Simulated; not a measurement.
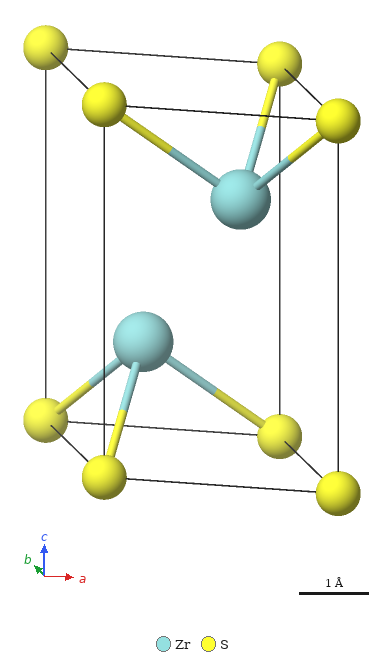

Lattice vibrations of solid Zr2S (a generated structure), at the zone centre. A ball-and-stick model of the cell of the calculation, seen slightly off an axis.

Theory: DFT PBE, scalar-relativistic, plane waves, PAW. Set-up: plane-wave cutoff 420 eV; k-point mesh 18 × 18 × 8; occupations fermi dirac; smearing width 0.15 eV; no spin polarisation.

The frequencies depend somewhat on the k-mesh and the smearing.

List the optical modes.

The calculation's cell holds 3 atoms, so there are 6 optical modes, in 4 levels. The optical modes span E_g + A₁g + E_u + A₂u. No level is unstable.

```json
{"level": "1", "symmetry": "E_g", "frequency (cm⁻¹)": "124", "activity": "Raman-active"}
{"level": "2", "symmetry": "A₁g", "frequency (cm⁻¹)": "163", "activity": "Raman-active"}
{"level": "3", "symmetry": "E_u", "frequency (cm⁻¹)": "321", "activity": "infrared-active"}
{"level": "4", "symmetry": "A₂u", "frequency (cm⁻¹)": "357", "activity": "infrared-active"}
```

In this calculation the crystal has no gap, so free carriers would screen its infrared response.

The displacement patterns (one member of each degenerate set):

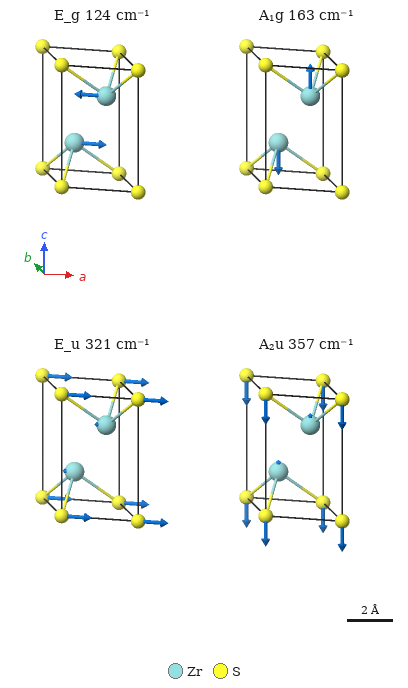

Limits of the set-up: without a dispersion correction the spacing of layers or molecules that only dispersion holds together is unreliable.

Time and hardware: a run of the PBE phonon calculation behind this took 27 min (wall time) on one thread of Arm Neoverse V2, with a peak memory of 1.8 GiB. The command was `dft run input.yaml --threads 1 --pin off --max-ram 2560MiB --backend cpu --events-out ev --progress --plain --runs-dir out`. The host was shared, and the program was a development build.
